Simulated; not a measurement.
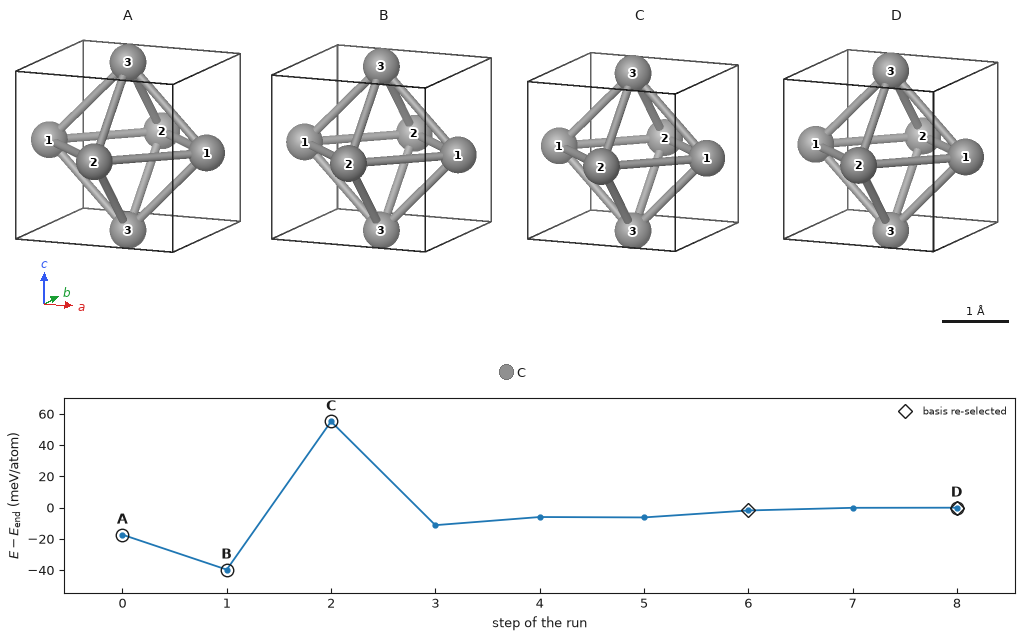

Frames of a relaxation of a crystal of C (a generated structure, set up in Pm-3m), marked on the history of the run. Style: ball-and-stick. Shown: the cell of the calculation, slightly off an axis.

The run lets cell and atoms move.

The calculation used an electronic-structure code, Kohn-Sham DFT of a periodic cell, LDA, built-in PAW.

Input
```yaml
crystal:
  lattice:
    - [2.61972, 0.0, 0.0]
    - [0.0, 2.61972, 0.0]
    - [0.0, 0.0, 2.61972]
  atoms:
    - { symbol: C, position: [0.0, 0.5, 0.5] }
    - { symbol: C, position: [0.5, 0.0, 0.5] }
    - { symbol: C, position: [0.5, 0.5, 0.0] }
hamiltonian:
  xc: lda
  pseudopotentials: { kind: paw }
kpoints:
  mp_grid: { grid: [10, 10, 10] }
scf:
  occupations: { method: fermi_dirac, width: 0.05 }
output:
  forces: true
  stress: true
  eigenvalues: true
  write_density: true
  write_potential: true
  elf: true
  volumetric_format: npy
relax:
  f_tol: 0.01
  max_steps: 40
  cell: { stress_tol: 0.05, p_target: 30.0 }
```

Launched with:
```bash
dft run input.yaml --threads 2 --pin off --max-ram 5632MiB --backend cpu --events-out ev --progress --plain --runs-dir out
```

Q: Describe the path.

A: The atoms keep their places relative to the cell (all moves are under 0.005 Å). Cell: a = b = c 2.620 → 2.496 Å (−4.7 %). Volume −13.5 %. Some distances before and after: C1–C2 1.852 → 1.765 Å. The space group stays Pm-3m (No. 221). After 6 accepted moves (8 points after the start) the energy has risen by 17.3 meV per atom. With the target pressure of 30 GPa, the enthalpy E + pV changes by −134 meV per atom. All forces vanish by symmetry, so only the cell relaxes. Pressure: −13.17 GPa at the start and 29.99 GPa at the end. At 2 points the geometry stayed and the basis and grid were re-selected for the new cell (energy shift of 4.5 meV per atom at most each time). The run took 3.4 s on 2 threads of Arm Neoverse V2, on a shared host, peak memory 0.26 GiB. Energy changes below include the shifts from bases selected anew. From step 0 to 1: volume −6.7 %, energy −22.4 meV per atom. From step 1 to 2: volume −11.5 %, energy +94.8 meV per atom. From step 2 to 8: volume +4.8 %, energy −55.2 meV per atom.
